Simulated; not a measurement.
# C: what the fields show

Input

```
crystal:
  lattice:
    - [3.1064386201, 0.0, 0.0]
    - [0.0, 3.1064386201, 0.0]
    - [0.0, 0.0, 2.451267498]
  atoms:
    - { symbol: C, position: [0.6457247016, 0.0, 0.25] }
    - { symbol: C, position: [0.3542752984, 0.0, 0.75] }
    - { symbol: C, position: [0.0, 0.6457247016, 0.0] }
    - { symbol: C, position: [0.0, 0.3542752984, 0.5] }
basis:
  ecutwfc: 420
kpoints:
  mp_grid: { grid: [10, 10, 12] }
hamiltonian:
  xc: pbe
scf:
  occupations: { method: gaussian, width: 0.02 }
output:
  forces: true
  stress: true
  eigenvalues: true
  write_density: true
  write_potential: true
  elf: true
  volumetric_format: npy
relax:
  adjacent_minimum: "off"
  f_tol: 0.01
  max_steps: 80
  cell: { stress_tol: 0.05 }
```

Run with:

```sh
dft run input.yaml --threads 1 --pin off --max-ram 2560MiB --backend cpu --events-out ev --progress --plain --runs-dir out
```

Below, planes, directions and counts refer to the conventional cell (a = 3.11 Å, b = 3.11 Å, c = 2.45 Å, α = 90.00°, β = 90.00°, γ = 90.00°).

The fields are those of the relaxed geometry.

Space group P4₃22; a structure generated by program, which may or may not match a known phase.

The calculation used an electronic-structure code, DFT PBE, scalar-relativistic, plane waves, PAW.

Core electrons are frozen (PAW), and the valence fields are smoothed inside the atomic spheres.

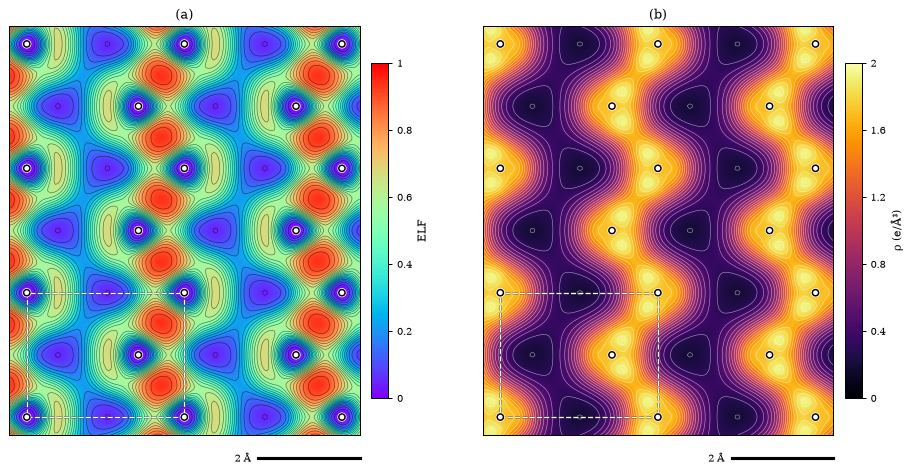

Figure 1. (a) ELF; (b) valence pseudo-density on the (010) plane of the conventional cell. Circles mark the nuclei in the plane (C).

Q: Read the bonding off the picture.

A:
- Atoms in the plane: C.
- C–C (1.52 Å): the density is about 1.7 e/Å³ at the midpoint; the ELF peaks at about 0.95 between the atoms, as expected for localised, covalent bonding.
- Between the atoms the lowest density in this plane is 0.2 e/Å³.

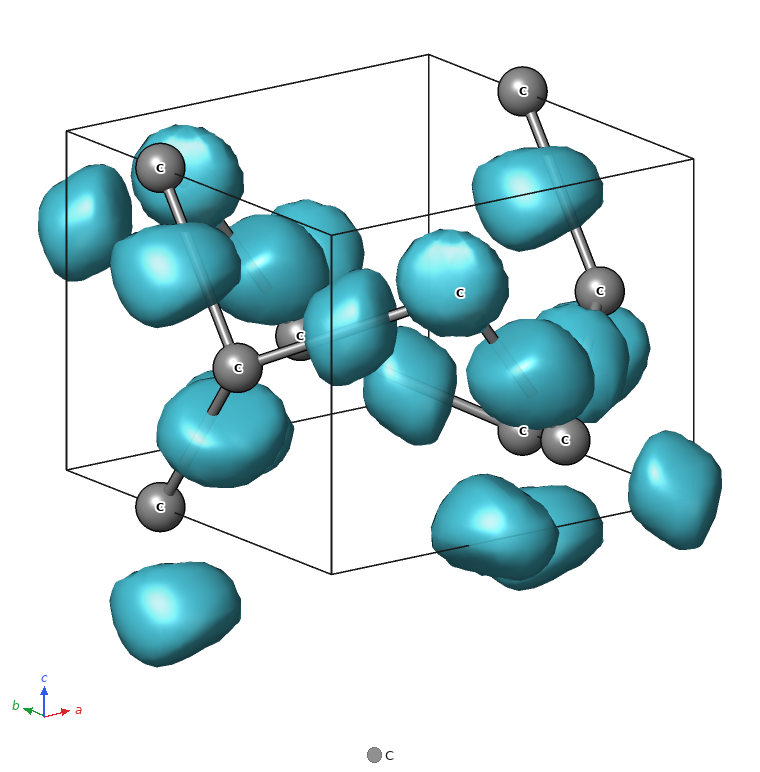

Figure 2. Isosurface of the ELF at 0.8 (cyan), seen at an oblique angle. Core shells and regions of very low density are left out. Sticks mark near contacts.

Q: Where are the electrons localised?

A: The ELF exceeds this value in eight regions between bonded C–C atoms (shared pairs), counted in one cell of 4 atoms. Any copies at cell faces, edges or corners count once. Profiles from the grid: C–C (1.67 Å): the ELF peaks at about 0.90 between the atoms; localised, covalent bonding.

Q: Does the calculation give a band gap?

A: It is gapped, with a Kohn–Sham gap of 1.1 eV on the k-point mesh, an upper bound to the gap of this method.

The PBE cell relaxation behind this (4 atoms in its input) took 4.7 s of wall time on one thread of AMD EPYC 9R45 (Zen 5), with a peak memory of 0.41 GiB. The host was shared with other jobs. The program was a development build.
